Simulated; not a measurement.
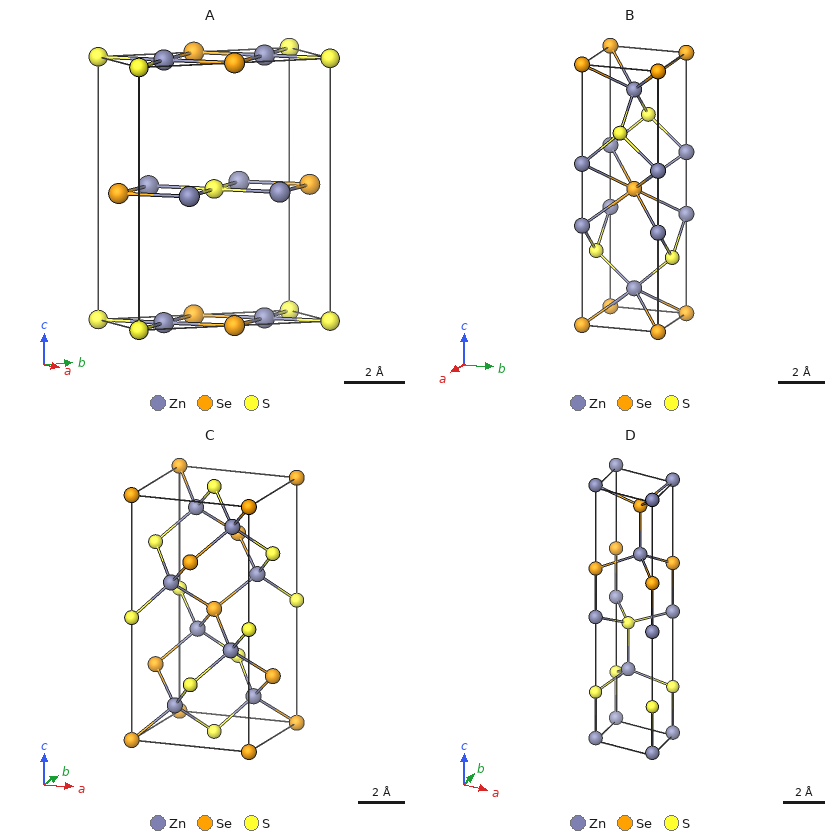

Four structures of Zn2SeS, each relaxed to rest (conventional cells in solid outline, small ones repeated, each panel with its own scale). Method: DFT PBE, scalar-relativistic, plane waves, PAW, without spin polarisation.

Give the type and space group of each panel.

A: 8 atoms a cell on a body-centred orthorhombic lattice, Immm; B: 8 atoms a cell on a body-centred tetragonal lattice, I-4m2; C: 16 atoms a cell on a body-centred tetragonal lattice, I-42d; D: 8 atoms a cell on a primitive hexagonal lattice, P3m1.

Which of these is lowest in energy, and how far above it do the others lie?

C, then D (+8 meV/atom), B (+483 meV/atom) and A (+544 meV/atom), energies at zero smearing.

Collect the results in a table.

| panel | structure | E − E(lowest) (meV/atom) | volume (Å³/atom) | gap (eV) |
| --- | --- | --- | --- | --- |
| C | I-42d | 0 | 21.8 | 1.54 |
| D | P3m1 | 8 | 21.8 | 1.33 |
| B | I-4m2 | 483 | 19.2 | metal |
| A | Immm | 544 | 27.0 | metal |

Some of these may be structure types tried for this composition rather than known phases, and the most stable form need not be among them. Gaps are taken on the k-mesh, the band path or extra points of each run.

Timing: 4 timed runs behind this (PBE cell relaxation; inputs of 4 to 8 atoms) took 75 s to 4.8 min of wall time each, on one thread of various AMD EPYC and Intel Xeon processors. Launch command: `dft run input.yaml --threads 1 --pin off --max-ram 2560MiB --backend cpu --events-out ev --progress --plain --runs-dir out`. The hosts were shared with other jobs. The program was a development build.
